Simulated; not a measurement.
## Band-structure calculation, with input and output: In3GaP4 (part 2 of 2)

Continued. System: In3GaP4 (P-43m, 8 atoms in the cell). Method: DFT, HSE06, plane waves, PAW, no spin polarisation; cutoff 420 eV, 4×4×4 k-mesh, fixed occupations. The structure was built on a prototype by a generator; it need not be a known phase. The geometry comes from this level: r2SCAN.

Geometry of the input (Å; fractional positions):
```
5.7924  0.0000  0.0000
0.0000  5.7924  0.0000
0.0000  0.0000  5.7924
Ga 0.0000  0.0000  0.0000
P  0.2389  0.2389  0.2389
In 0.5000  0.5000  0.0000
P  0.7611  0.7611  0.2389
In 0.5000  0.0000  0.5000
P  0.7611  0.2389  0.7611
In 0.0000  0.5000  0.5000
P  0.2389  0.7611  0.7611
```

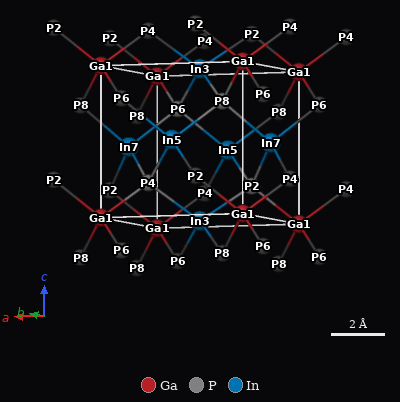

Figure 1. The structure (ball-and-stick view of the cell of the calculation, seen at an oblique angle; neighbours outside the cell are drawn fainter; atoms are numbered from 1 in the order of the input). An atom can appear more than once, as a periodic image.

Output, continued:
```
  k-point 0: bands = ["-10.7678", "-10.7678", "-10.7678", "-10.6853", "-10.6853", "-9.6021", "-9.6021", "-9.6021", "-9.4376", "-9.4376", "-9.4376", "-9.3887", "-9.3708", "-9.3708", "-9.3708", "-9.3341", "-9.3341", "-9.3174", "-9.3174", "-9.2659", "-6.4639", "-3.7990", "-3.7990", "-3.7990", "-0.5649", "0.2650", "0.2650", "3.7154", "3.7154", "3.7154", "3.9555", "3.9555", "3.9555", "6.4052", "6.4052", "6.4052", "7.9831", "8.8066", "8.8066", "8.8066", "9.2033", "9.2033"]
  k-point 1: bands = ["-10.7677", "-10.7673", "-10.7673", "-10.6852", "-10.6849", "-9.5922", "-9.5903", "-9.5903", "-9.4553", "-9.4364", "-9.4364", "-9.3897", "-9.3897", "-9.3790", "-9.3720", "-9.3339", "-9.3251", "-9.3240", "-9.3164", "-9.2736", "-6.2083", "-4.4401", "-3.7593", "-3.7593", "-0.3092", "0.3814", "1.0091", "3.3788", "3.4557", "3.4557", "3.5000", "4.1316", "4.1316", "4.8800", "5.8783", "5.8783", "8.9343", "9.3724", "9.7260", "9.7737", "9.7737", "10.2224"]
  k-point 2: bands = ["-10.7676", "-10.7668", "-10.7668", "-10.6851", "-10.6845", "-9.5794", "-9.5765", "-9.5765", "-9.4755", "-9.4256", "-9.4256", "-9.4202", "-9.4202", "-9.3730", "-9.3641", "-9.3411", "-9.3287", "-9.3192", "-9.3074", "-9.2864", "-5.6003", "-5.3383", "-3.7187", "-3.7187", "-0.1726", "0.5209", "2.6426", "2.8218", "3.0825", "3.1746", "3.1746", "3.2475", "4.7052", "4.7052", "5.0603", "5.0603", "9.4908", "9.5431", "10.3129", "10.6037", "11.5104", "11.5104"]
  k-point 9: bands = ["-10.7678", "-10.7678", "-10.7678", "-10.6844", "-10.6844", "-9.6081", "-9.5371", "-9.5371", "-9.5371", "-9.4380", "-9.4380", "-9.4380", "-9.4193", "-9.4193", "-9.3363", "-9.3363", "-9.3363", "-9.2906", "-9.2906", "-9.2906", "-4.6814", "-4.5183", "-4.5183", "-4.5183", "-0.1955", "0.1114", "0.1114", "0.1114", "5.0620", "5.0620", "5.0620", "5.4564", "5.4564", "5.4564", "5.5861", "5.5861", "8.2351", "8.7653", "8.7653", "8.7653", "11.8498", "11.8498"]
```

File bands.tsv:
```
# k_distance	band_0	band_1	band_2	band_3	band_4	band_5	band_6	band_7	band_8	band_9	band_10	band_11	band_12	band_13	band_14	band_15	band_16	band_17	band_18	band_19	band_20	band_21	band_22	band_23	band_24	band_25	band_26	band_27	band_28	band_29	band_30	band_31	band_32	band_33	band_34	band_35	band_36	band_37	band_38	band_39	band_40	band_41
# fermi_ev = 6.405219
# lock_threshold_ev = 1e-6
# [0, 0, 0] at k_distance = 0.000000
# [0, 0.5, 0] at k_distance = 0.542366
# [0.5, 0.5, 0] at k_distance = 1.084732
# [0.5, 0.5, 0.5] at k_distance = 1.627098
# levels_relative_to = fermi_ev
# free_energy_ev = -23616.010333
# largest_residual_norms_ev = 8.295e-4 8.324e-4 8.308e-4 9.451e-4 9.317e-4 2.971e-4 2.446e-4 2.445e-4 2.445e-4 2.585e-4 2.615e-4 2.776e-4 2.308e-4 2.623e-4 2.308e-4 2.630e-4 2.628e-4 2.288e-4 2.649e-4 2.506e-4 2.426e-4 2.184e-4 2.189e-4 2.191e-4 7.517e-4 8.876e-4 8.886e-4 8.870e-4 1.062e-3 7.096e-4 8.630e-4 9.481e-4 8.917e-4 1.134e-3 7.977e-4 8.321e-4 1.625e-3 2.166e-3 2.182e-3 2.202e-3 1.058e-3 2.235e-3
0.000000	-17.173008	-17.173008	-17.173008	-17.090536	-17.090536	-16.007368	-16.007368	-16.007368	-15.842774	-15.842774	-15.842774	-15.793908	-15.776001	-15.776001	-15.776001	-15.739352	-15.739352	-15.722592	-15.722592	-15.671131	-12.869123	-10.204216	-10.204216	-10.204216	-6.970089	-6.140263	-6.140263	-2.689772	-2.689772	-2.689772	-2.449691	-2.449691	-2.449691	0.000000	0.000000	0.000000	1.577862	2.401348	2.401348	2.401348	2.798116	2.798116
0.542366	-17.172855	-17.172032	-17.172032	-17.090269	-17.089737	-15.984601	-15.981704	-15.981704	-15.880756	-15.830857	-15.830857	-15.825445	-15.825445	-15.778195	-15.769303	-15.746275	-15.733925	-15.724402	-15.712666	-15.691642	-12.005496	-11.743493	-10.123903	-10.123903	-6.577777	-5.884360	-3.762631	-3.583415	-3.322763	-3.230668	-3.230668	-3.157706	-1.700004	-1.700004	-1.344874	-1.344874	3.085593	3.137926	3.907714	4.198470	5.105140	5.105140
1.084732	-17.173186	-17.171899	-17.171899	-17.090133	-17.089306	-15.996877	-15.940507	-15.938613	-15.938613	-15.835172	-15.835172	-15.827628	-15.826355	-15.826332	-15.745285	-15.743729	-15.743729	-15.709655	-15.705828	-15.705828	-11.337260	-11.057434	-11.057434	-10.951934	-5.614645	-5.279863	-5.112562	-5.112562	-3.215084	-3.215084	-3.047541	-2.950682	-1.273619	-1.273619	-1.141148	-0.770283	3.535315	3.535858	4.137328	4.137328	5.789189	5.890127
1.627098	-17.173067	-17.173067	-17.173067	-17.089667	-17.089667	-16.013279	-15.942293	-15.942293	-15.942293	-15.843257	-15.843257	-15.843257	-15.824556	-15.824556	-15.741495	-15.741495	-15.741495	-15.695841	-15.695841	-15.695841	-11.086639	-10.923506	-10.923506	-10.923506	-6.600705	-6.293769	-6.293769	-6.293769	-1.343254	-1.343254	-1.343254	-0.948777	-0.948777	-0.948777	-0.819127	-0.819127	1.829910	2.360076	2.360076	2.360076	5.444629	5.444629
```

File rho_z.tsv:
```
# z_ang	rho[e/angstrom^3]
# format = dft-planar-average/11
# lattice	5.792385148	0.000000000	0.000000000
# lattice	0.000000000	5.792385148	0.000000000
# lattice	0.000000000	0.000000000	5.792385148
# sites	8
# site	31	0.000000000	0.000000000	0.000000000
# site	15	1.383549091	1.383549091	1.383549091
# site	49	2.896192574	2.896192574	0.000000000
# site	15	4.408836057	4.408836057	1.383549091
# site	49	2.896192574	0.000000000	2.896192574
# site	15	4.408836057	1.383549091	4.408836057
# site	49	0.000000000	2.896192574	2.896192574
# site	15	1.383549091	4.408836057	4.408836057
0.000000	9.201671e-1
0.144810	8.072818e-1
0.289619	5.802096e-1
0.434429	3.990919e-1
0.579239	3.011207e-1
0.724048	2.565156e-1
0.868858	2.363821e-1
1.013667	2.239996e-1
1.158477	2.136948e-1
1.303287	2.068686e-1
1.448096	2.051625e-1
1.592906	2.085923e-1
1.737716	2.152953e-1
1.882525	2.226100e-1
2.027335	2.330189e-1
2.172144	2.609916e-1
2.316954	3.260864e-1
2.461764	4.350756e-1
2.606573	5.689079e-1
2.751383	6.837340e-1
2.896193	7.295987e-1
3.041002	6.837340e-1
3.185812	5.689079e-1
3.330621	4.350756e-1
3.475431	3.260864e-1
3.620241	2.609916e-1
3.765050	2.330189e-1
3.909860	2.226100e-1
4.054670	2.152953e-1
4.199479	2.085923e-1
4.344289	2.051625e-1
4.489098	2.068686e-1
4.633908	2.136948e-1
4.778718	2.239996e-1
4.923527	2.363821e-1
5.068337	2.565156e-1
5.213147	3.011207e-1
5.357956	3.990919e-1
5.502766	5.802096e-1
5.647576	8.072818e-1
```

File v_z.tsv:
```
# z_ang	v_es[eV]	v_tot[eV]
# format = dft-planar-average/11
# xc	hse06
# density_cutoff_ev	1680
# datasets	Ga=:simpson_from_first_knot:soft:fock:shift=0	P=:simpson_from_first_knot:soft:fock:shift=0	In=:simpson_from_first_knot:soft:fock:shift=0
# lattice	5.792385148	0.000000000	0.000000000
# lattice	0.000000000	5.792385148	0.000000000
# lattice	0.000000000	0.000000000	5.792385148
# sites	8
# site	31	0.000000000	0.000000000	0.000000000
# site	15	1.383549091	1.383549091	1.383549091
# site	49	2.896192574	2.896192574	0.000000000
# site	15	4.408836057	4.408836057	1.383549091
# site	49	2.896192574	0.000000000	2.896192574
# site	15	4.408836057	1.383549091	4.408836057
# site	49	0.000000000	2.896192574	2.896192574
# site	15	1.383549091	4.408836057	4.408836057
0.000000	3.534019e0	-4.532174e0
0.144810	3.595825e0	-4.444627e0
0.289619	3.775269e0	-4.190360e0
0.434429	4.047598e0	-3.801311e0
0.579239	4.270402e0	-3.434479e0
0.724048	4.202053e0	-3.371085e0
0.868858	3.757443e0	-3.744479e0
1.013667	3.029469e0	-4.483823e0
1.158477	2.305295e0	-5.274388e0
1.303287	1.897425e0	-5.734890e0
1.448096	1.906221e0	-5.719907e0
1.592906	2.341286e0	-5.210858e0
1.737716	3.139825e0	-4.307816e0
1.882525	4.066792e0	-3.317367e0
2.027335	4.640365e0	-2.761638e0
2.172144	4.559569e0	-2.967603e0
2.316954	3.950164e0	-3.783269e0
2.461764	3.182655e0	-4.771136e0
2.606573	2.544097e0	-5.595477e0
2.751383	2.142819e0	-6.114083e0
2.896193	2.011227e0	-6.285341e0
3.041002	2.142819e0	-6.114083e0
3.185812	2.544097e0	-5.595477e0
3.330621	3.182655e0	-4.771136e0
3.475431	3.950164e0	-3.783269e0
3.620241	4.559569e0	-2.967603e0
3.765050	4.640365e0	-2.761638e0
3.909860	4.066792e0	-3.317367e0
4.054670	3.139825e0	-4.307816e0
4.199479	2.341286e0	-5.210858e0
4.344289	1.906221e0	-5.719907e0
4.489098	1.897425e0	-5.734890e0
4.633908	2.305295e0	-5.274388e0
4.778718	3.029469e0	-4.483823e0
4.923527	3.757443e0	-3.744479e0
5.068337	4.202053e0	-3.371085e0
5.213147	4.270402e0	-3.434479e0
5.357956	4.047598e0	-3.801311e0
5.502766	3.775269e0	-4.190360e0
5.647576	3.595825e0	-4.444627e0
```

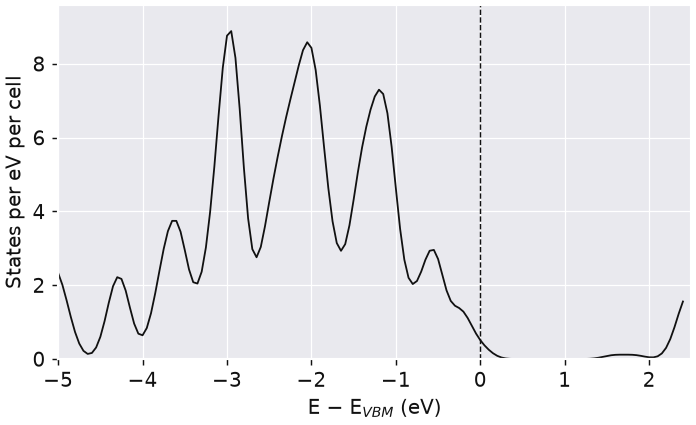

Figure 2. Density of states (the curve is built from the levels of the k mesh with Gaussians 0.3 eV wide, which also blur the band edges), with energies from the valence-band top. There is a gap of 1.58 eV on the k-point mesh. The curves stop near 2.4 eV above the Fermi level, where the computed bands end. Small ripples come from the finite k-point mesh.

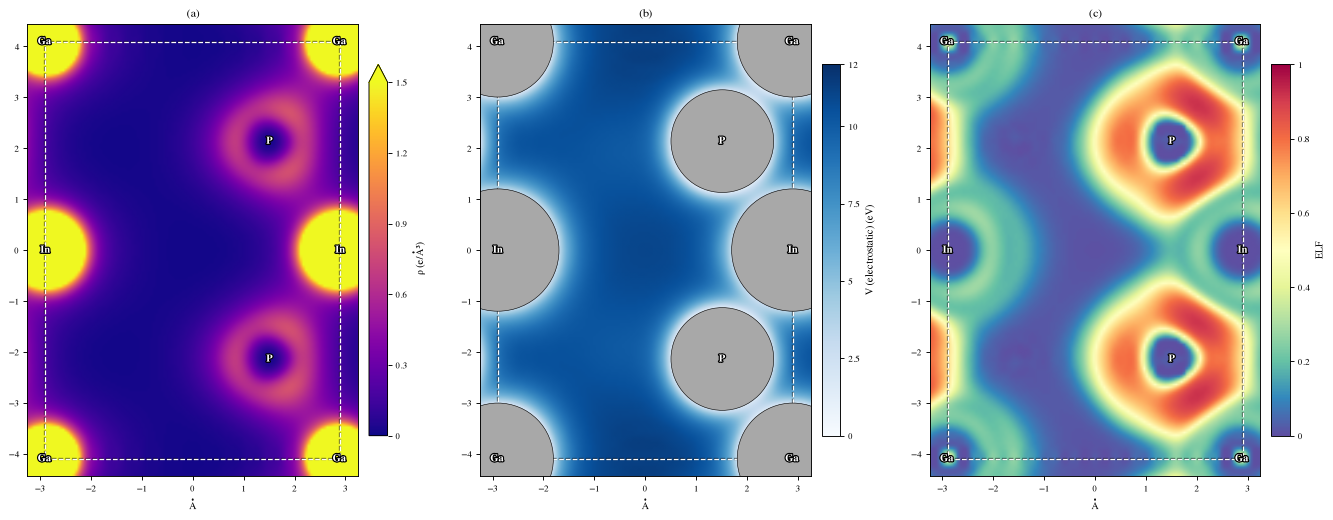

Figure 3. (a) valence pseudo-density; (b) electrostatic potential energy of an electron; (c) ELF on the (110) plane of the conventional cell. Grey discs, where drawn, cover atomic cores. The section cuts through Ga, In and P sites. Ga–P (2.40 Å): ρ at the midpoint is about 0.52 e/Å³; the ELF is about 0.80 at the midpoint. In–P (2.55 Å): the density is about 0.46 e/Å³ at the midpoint; the ELF is about 0.55 at the midpoint. Away from the nuclei the density in this plane falls to 0.01 e/Å³ at its lowest. Outside the cores the potential energy rises away from the atoms and is highest about 2.4 Å from the nearest atoms; outside the discs it spans about 10 eV, and its zero is arbitrary. In a PAW calculation such maps are meaningful between the atoms, not at the nuclei.

Time and hardware: the HSE06 single point behind this (8 atoms in its input) took 62 s (wall time) on 4 threads of AMD EPYC 9B45 (Zen 5), with a peak memory of 3.7 GiB. The command was `dft run input.yaml --threads 4 --pin off --max-ram 6451MiB --backend cpu --events-out ev --progress --plain --runs-dir out`. The host was shared, so the time is rough. The program was a development build.
